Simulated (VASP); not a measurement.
# Run report: CaS, geometry relaxation (part 1 of 2)

CaS (2 atoms in the cell), computed with Kohn-Sham DFT of a periodic cell, PBEsol, VASP PAW PBE potentials, recommended, no spin polarisation (VASP 6.6.1).

The structure was built on a prototype by a generator; it need not be a known phase.

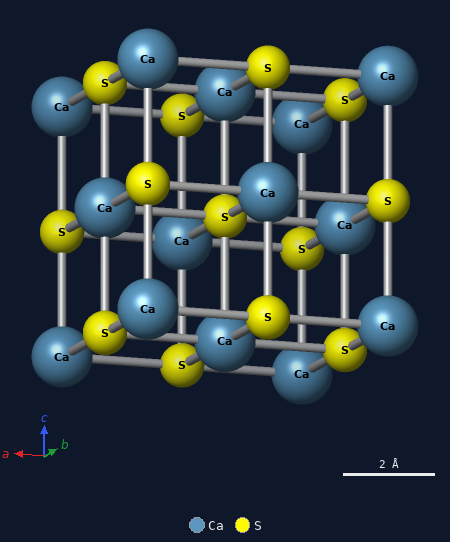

*The input geometry (ball-and-stick view of the cell 4 times as large as that of the calculation, set on its symmetry axes, seen at an oblique angle).*

Near neighbours in the crystal (not all of them lie inside the picture): Ca has 6 S at 2.83 Å; S has 6 Ca at 2.83 Å.

## INCAR
```
SYSTEM = CaS
PREC = Accurate ; ENCUT = 600
EDIFF = 1E-7 ; ISMEAR = 0
SIGMA = 0.02 ; LREAL = .FALSE.
LASPH = .TRUE. ; NELM = 120
ALGO = Fast ; ISIF = 3
LWAVE = .FALSE. ; LCHARG = .FALSE.
GGA = PS ; IBRION = 2
NSW = 40 ; EDIFFG = -0.005
```

## KPOINTS
```
regular mesh
0
G
  8 8 8
  0 0 0
```

## POSCAR
```
CaS
1.0
    0.0000000000      2.8250000000      2.8250000000
    2.8250000000      0.0000000000      2.8250000000
    2.8250000000      2.8250000000      0.0000000000
Ca S
1 1
Direct
    0.0000000000      0.0000000000      0.0000000000
    0.5000000000      0.5000000000      0.5000000000
```

Command:
```bash
cat potpaw_PBE.64/Ca_sv/POTCAR potpaw_PBE.64/S/POTCAR > POTCAR
mpirun -np 1 vasp_std > vasp.out
```

## OSZICAR
```
N       E                     dE             d eps       ncg     rms          rms(c)
DAV:   1     0.120129994199E+03    0.12013E+03   -0.85370E+03   696   0.141E+03
DAV:   2    -0.439616028541E+01   -0.12453E+03   -0.11928E+03   780   0.312E+02
DAV:   3    -0.108368678567E+02   -0.64407E+01   -0.60022E+01   932   0.638E+01
DAV:   4    -0.111391656674E+02   -0.30230E+00   -0.30185E+00  1164   0.132E+01
DAV:   5    -0.111445368361E+02   -0.53712E-02   -0.53707E-02   928   0.157E+00    0.488E+00
RMM:   6    -0.109236999762E+02    0.22084E+00   -0.43705E-01   703   0.346E+00    0.314E+00
RMM:   7    -0.109160151104E+02    0.76849E-02   -0.32638E-01   731   0.345E+00    0.146E+00
RMM:   8    -0.109187753222E+02   -0.27602E-02   -0.85040E-02   760   0.213E+00    0.551E-01
RMM:   9    -0.109155180423E+02    0.32573E-02   -0.33316E-02   798   0.991E-01    0.143E-01
RMM:  10    -0.109167538814E+02   -0.12358E-02   -0.11861E-02   877   0.512E-01    0.159E-01
RMM:  11    -0.109172491426E+02   -0.49526E-03   -0.38981E-03   913   0.242E-01    0.197E-01
RMM:  12    -0.109171825498E+02    0.66593E-04   -0.11097E-03   850   0.201E-01    0.378E-01
RMM:  13    -0.109483739759E+02   -0.31191E-01   -0.11380E-01  1074   0.199E+00    0.233E+00
RMM:  14    -0.109578834211E+02   -0.95094E-02   -0.14389E-02   953   0.624E-01    0.265E+00
RMM:  15    -0.109591118864E+02   -0.12285E-02   -0.27524E-03   873   0.247E-01    0.268E+00
RMM:  16    -0.109171477727E+02    0.41964E-01   -0.13995E-01  1073   0.214E+00    0.474E-01
RMM:  17    -0.109169018695E+02    0.24590E-03   -0.95349E-03   977   0.633E-01    0.125E-01
RMM:  18    -0.109170653279E+02   -0.16346E-03   -0.12780E-03   815   0.196E-01    0.105E-01
RMM:  19    -0.109171176659E+02   -0.52338E-04   -0.44730E-04   889   0.970E-02    0.726E-02
RMM:  20    -0.109171166617E+02    0.10042E-05   -0.18623E-04   877   0.739E-02    0.494E-02
RMM:  21    -0.109171221286E+02   -0.54669E-05   -0.10517E-04   884   0.688E-02    0.470E-02
RMM:  22    -0.109171268842E+02   -0.47557E-05   -0.49111E-05   903   0.414E-02    0.471E-02
RMM:  23    -0.109171320334E+02   -0.51492E-05   -0.29382E-05   871   0.338E-02    0.507E-02
RMM:  24    -0.109171314574E+02    0.57596E-06   -0.16011E-05   895   0.202E-02    0.354E-02
RMM:  25    -0.109171240556E+02    0.74019E-05   -0.57684E-06   822   0.235E-02    0.189E-02
RMM:  26    -0.109171209352E+02    0.31204E-05   -0.57143E-06   788   0.217E-02    0.648E-03
RMM:  27    -0.109171205224E+02    0.41275E-06   -0.18007E-06   825   0.123E-02    0.244E-03
RMM:  28    -0.109171204350E+02    0.87422E-07   -0.26202E-07   538   0.459E-03
   1 F= -.10917120E+02 E0= -.10917120E+02  d E =-.109171E+02
       N       E                     dE             d eps       ncg     rms          rms(c)
DAV:   1    -0.109207818735E+02   -0.36614E-02   -0.99272E-02   904   0.345E+00    0.390E-01
RMM:   2    -0.109179728412E+02    0.28090E-02   -0.60433E-03   701   0.809E-01    0.167E-01
RMM:   3    -0.109172641658E+02    0.70868E-03   -0.37669E-03   710   0.566E-01    0.724E-02
RMM:   4    -0.109172898328E+02   -0.25667E-04   -0.33211E-04   776   0.175E-01    0.544E-02
RMM:   5    -0.109173176951E+02   -0.27862E-04   -0.19068E-04   857   0.886E-02    0.147E-02
RMM:   6    -0.109173181029E+02   -0.40784E-06   -0.43736E-05   827   0.486E-02    0.302E-02
RMM:   7    -0.109173246622E+02   -0.65593E-05   -0.19538E-05   886   0.276E-02    0.224E-02
RMM:   8    -0.109173281015E+02   -0.34393E-05   -0.21812E-05   857   0.255E-02    0.425E-03
RMM:   9    -0.109173288343E+02   -0.73281E-06   -0.69006E-06   893   0.142E-02    0.548E-03
RMM:  10    -0.109173290495E+02   -0.21520E-06   -0.27666E-06   798   0.845E-03    0.693E-03
RMM:  11    -0.109173293575E+02   -0.30795E-06   -0.10277E-06   690   0.552E-03    0.654E-03
RMM:  12    -0.109173295411E+02   -0.18365E-06   -0.11384E-06   821   0.880E-03    0.115E-02
RMM:  13    -0.109173294344E+02    0.10669E-06   -0.41482E-07   625   0.588E-03    0.839E-03
RMM:  14    -0.109173294258E+02    0.86575E-08   -0.65587E-07   729   0.713E-03
   2 F= -.10917329E+02 E0= -.10917329E+02  d E =-.208991E-03
       N       E                     dE             d eps       ncg     rms          rms(c)
DAV:   1    -0.109174716125E+02   -0.14218E-03   -0.36533E-03   892   0.662E-01    0.748E-02
RMM:   2    -0.109173696844E+02    0.10193E-03   -0.21989E-04   703   0.153E-01    0.324E-02
RMM:   3    -0.109173435830E+02    0.26101E-04   -0.14062E-04   711   0.109E-01    0.137E-02
RMM:   4    -0.109173435364E+02    0.46535E-07   -0.12140E-05   778   0.335E-02    0.108E-02
RMM:   5    -0.109173433277E+02    0.20871E-06   -0.63670E-06   846   0.165E-02    0.301E-03
RMM:   6    -0.109173435653E+02   -0.23762E-06   -0.14644E-06   734   0.880E-03    0.565E-03
RMM:   7    -0.109173434496E+02    0.11569E-06   -0.62626E-07   644   0.479E-03    0.407E-03
RMM:   8    -0.109173431141E+02    0.33555E-06   -0.80243E-07   670   0.477E-03    0.865E-04
RMM:   9    -0.109173431419E+02   -0.27773E-07   -0.17517E-07   503   0.261E-03
   3 F= -.10917343E+02 E0= -.10917343E+02  d E =-.222707E-03
```

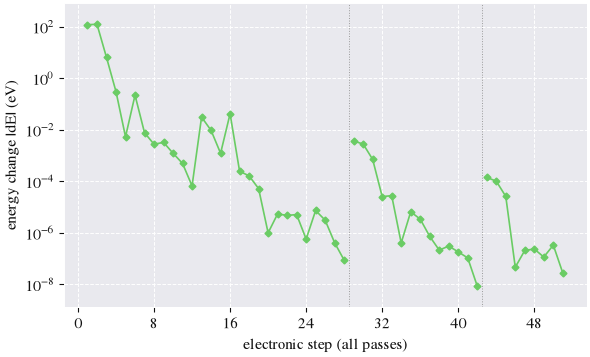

*Convergence of the self-consistent field: energy change |dE| against the electronic step. Each stretch between dotted lines is the SCF of one geometry step of a relaxation.*

The 3 ionic steps take 9 to 28 electronic steps each. The density is held fixed in the first few steps, and dE rises again when its update begins.

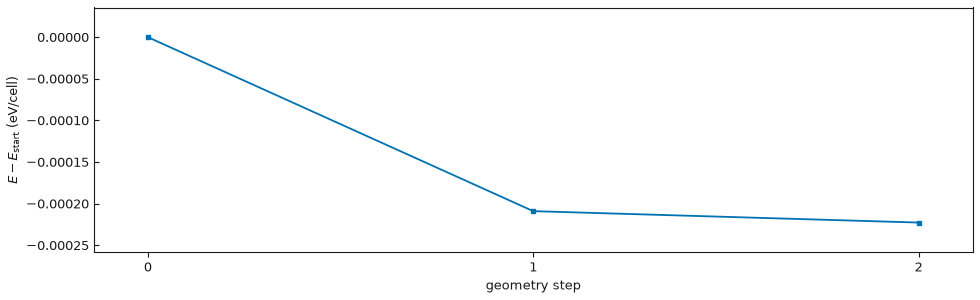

*Progress of the relaxation, step by step (steps are counted from 0).*

The atoms keep their places relative to the cell (all moves are under 0.005 Å). After 2 geometry steps the energy has fallen by 0.2 meV per cell of the calculation. All forces vanish by symmetry, so only the cell relaxes.

## Parts of OUTCAR
```
SYSTEM = CaS
   PREC = Accurate
   ENCUT = 600
   EDIFF = 1E-7
   ISMEAR = 0
   LREAL = .FALSE.
   LASPH = .TRUE.
   NELM = 120
   ISIF = 3
   GGA = PS
   IBRION = 2
   NSW = 40
   EDIFFG = -0.005

 ion  position               nearest neighbor table
   1  0.000  0.000  0.000-   2 2.83   2 2.83   2 2.83   2 2.83   2 2.83   2 2.83
   2  0.500  0.500  0.500-   1 2.83   1 2.83   1 2.83   1 2.83   1 2.83   1 2.83

  LATTYP: Found a face centered cubic cell.
 ALAT       =     5.6500000000

  Lattice vectors:

 A1 = (   0.0000000000,   2.8250000000,   2.8250000000)
 A2 = (   2.8250000000,   0.0000000000,   2.8250000000)
 A3 = (   2.8250000000,   2.8250000000,   0.0000000000)

Analysis of symmetry for initial positions (statically):
=====================================================================
 Subroutine PRICEL returns:
 Original cell was already a primitive cell.

 Routine SETGRP: Setting up the symmetry group for a
 face centered cubic supercell.

 Subroutine GETGRP returns: Found 48 space group operations
 (whereof 48 operations were pure point group operations)
 out of a pool of 48 trial point group operations.

The static configuration has the point symmetry O_h .

Analysis of symmetry for dynamics (positions and initial velocities):
=====================================================================
 Subroutine PRICEL returns:
 Original cell was already a primitive cell.

 Routine SETGRP: Setting up the symmetry group for a
 face centered cubic supercell.

 Subroutine GETGRP returns: Found 48 space group operations
 (whereof 48 operations were pure point group operations)
 out of a pool of 48 trial point group operations.

The dynamic configuration has the point symmetry O_h .

 Subroutine INISYM returns: Found 48 space group operations
 (whereof 48 operations are pure point group operations),
 and found     1 'primitive' translations

----------------------------------------------------------------------------------------

                                     Primitive cell

  volume of cell :      45.0905

  direct lattice vectors                    reciprocal lattice vectors
     0.000000000  2.825000000  2.825000000    -0.176991150  0.176991150  0.176991150
     2.825000000  0.000000000  2.825000000     0.176991150 -0.176991150  0.176991150
     2.825000000  2.825000000  0.000000000     0.176991150  0.176991150 -0.176991150

  length of vectors
     3.995153314  3.995153314  3.995153314     0.306557665  0.306557665  0.306557665

  position of ions in fractional coordinates (direct lattice)
     0.000000000  0.000000000  0.000000000
     0.500000000  0.500000000  0.500000000

  ion indices of the primitive-cell ions
   primitive index   ion index
                 1           1
                 2           2

----------------------------------------------------------------------------------------

 KPOINTS: regular mesh

Automatic generation of k-mesh.
 Grid dimensions read from file:
 generate k-points for:    8    8    8

 Generating k-lattice:

  Cartesian coordinates                     Fractional coordinates (reciprocal lattice)
    -0.022123894  0.022123894  0.022123894     0.125000000  0.000000000  0.000000000
     0.022123894 -0.022123894  0.022123894     0.000000000  0.125000000  0.000000000
     0.022123894  0.022123894 -0.022123894     0.000000000  0.000000000  0.125000000

  Length of vectors
     0.038319708  0.038319708  0.038319708

  Shift w.r.t. Gamma in fractional coordinates (k-lattice)
     0.000000000  0.000000000  0.000000000

 Subroutine IBZKPT returns following result:
 ===========================================

 Found     29 irreducible k-points:

 Following reciprocal coordinates:
            Coordinates               Weight
  0.000000  0.000000  0.000000      1.000000
  0.125000  0.000000  0.000000      8.000000
  0.250000  0.000000  0.000000      8.000000
  0.375000  0.000000  0.000000      8.000000
  0.500000  0.000000  0.000000      4.000000
  0.125000  0.125000  0.000000      6.000000
  0.250000  0.125000  0.000000     24.000000
  0.375000  0.125000  0.000000     24.000000
  0.500000  0.125000  0.000000     24.000000
 -0.375000  0.125000  0.000000     24.000000
 -0.250000  0.125000  0.000000     24.000000
 -0.125000  0.125000  0.000000     12.000000
  0.250000  0.250000  0.000000      6.000000
  0.375000  0.250000  0.000000     24.000000
  0.500000  0.250000  0.000000     24.000000
 -0.375000  0.250000  0.000000     24.000000
 -0.250000  0.250000  0.000000     12.000000
  0.375000  0.375000  0.000000      6.000000
  0.500000  0.375000  0.000000     24.000000
 -0.375000  0.375000  0.000000     12.000000
  0.500000  0.500000  0.000000      3.000000
  0.375000  0.250000  0.125000     24.000000
  0.500000  0.250000  0.125000     48.000000
 -0.375000  0.250000  0.125000     24.000000
 [... further k-points ...]
```

Time and hardware: the PBEsol cell relaxation behind this (2 atoms in its input) took 45 s of wall time on one MPI rank of Intel Xeon Platinum 8488C (Sapphire Rapids). The host was shared with other jobs, which can slow a run.
